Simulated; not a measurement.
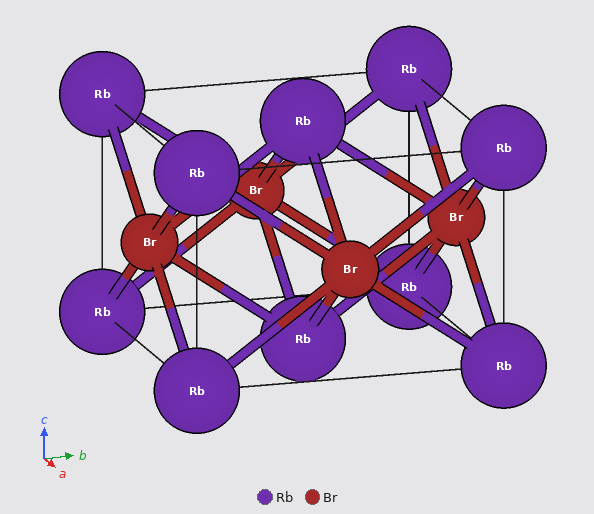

An orthographic ball-and-stick view of the structure, slightly off an axis. Atoms at the boundary of the conventional unit cell (the box) are drawn once for each face, edge or corner they touch.

RbBr, space group Cmmm (No. 65), a = 5.790 Å, b = 5.885 Å, c = 4.128 Å, α = 90.00°, β = 90.00°, γ = 90.00°. The cell started as a structure type filled with these elements by a generator (whether the compound takes this form wasn't checked). The cell was then strained or its atoms displaced on purpose. It was run through an electronic-structure code as a DFT input.

This one geometry was computed with an electronic-structure code (DFT, plane waves, PAW) at three levels of theory: PBE, HSE06 and r2SCAN. It was relaxed with r2SCAN and then strained.

How does the band gap change with the level of theory?

PBE: a gap of 4.08 eV, indirect; r2SCAN: a gap of 4.82 eV, indirect; HSE06: a gap of 5.26 eV, indirect.

Collect the results in a table.

| level | cutoff (eV) | k-mesh of the run's cell | gap (eV) | pressure (GPa) |
| --- | --- | --- | --- | --- |
| PBE | 420 | 6×6×6 | 4.08 | 0.8 |
| HSE06 | 420 | 4×4×4 | 5.26 | 0.4 |
| r2SCAN | 500 | 6×6×6 | 4.82 | 0.0 |

Gaps are taken on the k-mesh, the band path or extra points of each run.

Wall times with 2 atoms in the input: PBE single point, 0.94 s; r2SCAN single point, 1.8 s; HSE06 single point, 13 s. They ran on 4 threads (processor not recorded). Launch command: `dft run input.yaml --threads 4 --pin off --max-ram 3686MiB --backend cpu --events-out ev --progress --plain --runs-dir out`. This isn't a like-for-like benchmark. The program was a development build.
